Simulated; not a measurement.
Cu

```yaml
crystal:
  lattice:
    - [2.56725, 0.00000, 0.00000]
    - [-1.28363, 2.22330, 0.00000]
    - [0.00000, 0.00000, 16.76718]
  atoms:
    - { symbol: Cu, position: [0.66667, 0.33333, 0.56236] }
    - { symbol: Cu, position: [0.00000, 0.00000, 0.68745] }
    - { symbol: Cu, position: [0.66667, 0.33333, 0.81242] }
    - { symbol: Cu, position: [0.33333, 0.66667, 0.93733] }
    - { symbol: Cu, position: [0.66667, 0.33333, 0.06267] }
    - { symbol: Cu, position: [0.33333, 0.66667, 0.18758] }
    - { symbol: Cu, position: [0.00000, 0.00000, 0.31255] }
    - { symbol: Cu, position: [0.33333, 0.66667, 0.43764] }
```

Space group P-3m1; a generated structure, not necessarily the stable one; computed without spin polarisation.

Theory: DFT PBE, scalar-relativistic, plane waves, PAW.

Predict the valence pseudo-density and electron localisation function between the atoms.

Cu–Cu (2.57 Å): ρ at the midpoint is about 0.26 e/Å³; the ELF is about 0.20 at the midpoint: no localised pair shows between them.

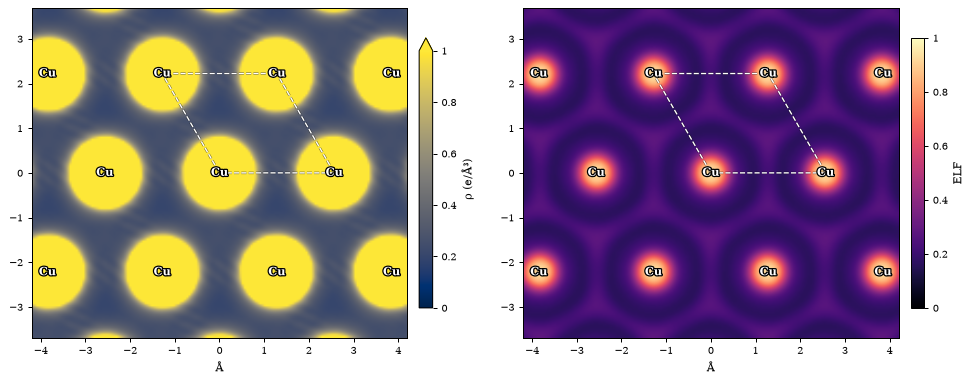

Computed valence pseudo-density and electron localisation function on the (001) plane of the conventional cell, in this order. 

Core electrons are frozen (PAW), and the valence fields are smoothed inside the atomic spheres.

The PBE cell relaxation behind this (8 atoms in its input) took 7.5 min of wall time on one thread of Intel Xeon at 2.5 GHz (Skylake/Cascade Lake), with a peak memory of 0.88 GiB. Command: `dft run input.yaml --threads 1 --pin off --max-ram 2560MiB --backend cpu --events-out ev --progress --plain --runs-dir out`. The host was shared with other jobs. The program was a development build.
